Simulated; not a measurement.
Input structure:

```
Hf N
1.0
     6.56421    0.00000    0.00000
     0.00000    6.56421    0.00000
     0.00000    0.00000    6.56421
Hf N
12 16
Direct
  0.37500 0.00000 0.25000
  0.25000 0.37500 0.00000
  0.12500 0.00000 0.75000
  0.75000 0.12500 0.00000
  0.00000 0.25000 0.37500
  0.00000 0.75000 0.12500
  0.87500 0.50000 0.75000
  0.75000 0.87500 0.50000
  0.62500 0.50000 0.25000
  0.25000 0.62500 0.50000
  0.50000 0.75000 0.87500
  0.50000 0.25000 0.62500
  0.07222 0.07222 0.07222
  0.82222 0.17778 0.67778
  0.92778 0.42778 0.07222
  0.67778 0.82222 0.17778
  0.07222 0.92778 0.42778
  0.32222 0.32222 0.32222
  0.42778 0.07222 0.92778
  0.17778 0.67778 0.82222
  0.57222 0.57222 0.57222
  0.32222 0.67778 0.17778
  0.42778 0.92778 0.57222
  0.17778 0.32222 0.67778
  0.57222 0.42778 0.92778
  0.82222 0.82222 0.82222
  0.92778 0.57222 0.42778
  0.67778 0.17778 0.32222
```

Q: Describe what this structure looks like.

A: The structure is one of Hf3N4. Space group I-43d (No. 220), lattice body-centred cubic. Counting shared atoms by their share gives 12 Hf, 16 N, or 28 atoms. Each Hf has eight Hf and eight N (3.07 Å to Hf, 2.20 to 2.35 Å to N). N bonds to six Hf in a distorted octahedral arrangement at 2.20 to 2.35 Å. Some metal-metal contacts may not be counted. The bonds build a three-dimensional framework.

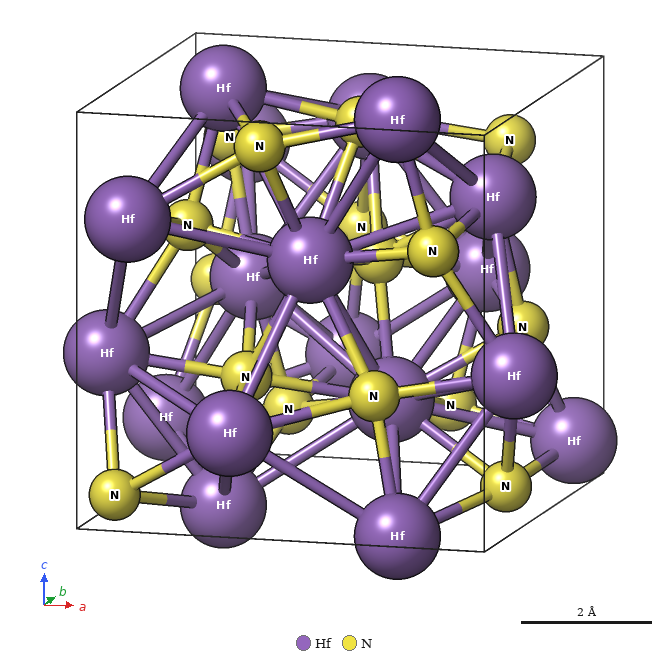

View slightly off an axis, drawn as a ball-and-stick model. The frame is the conventional unit cell; atoms at its boundary are shown with their periodic copies.

Source of the structure: a structure as deposited in the Crystallography Open Database. The cell was then strained or its atoms displaced on purpose. The atoms were relaxed in a fixed cell with the program, DFT, PBE, plane-wave PAW, scalar-relativistic, frozen cores.

At this level of theory the cell isn't at rest (compressed, at 21 GPa), so its distances can differ from those at equilibrium, the more so the softer the solid.

The run behind this (14 atoms in its input) needed 14 s on 4 threads of AMD EPYC 9R14 (Zen 4), with a peak memory of 0.92 GiB. Launch command: `dft run input.yaml --threads 4 --pin off --max-ram 8192MiB --backend cpu --events-out ev --progress --plain --runs-dir out`. The host was shared, and the program was a development build.
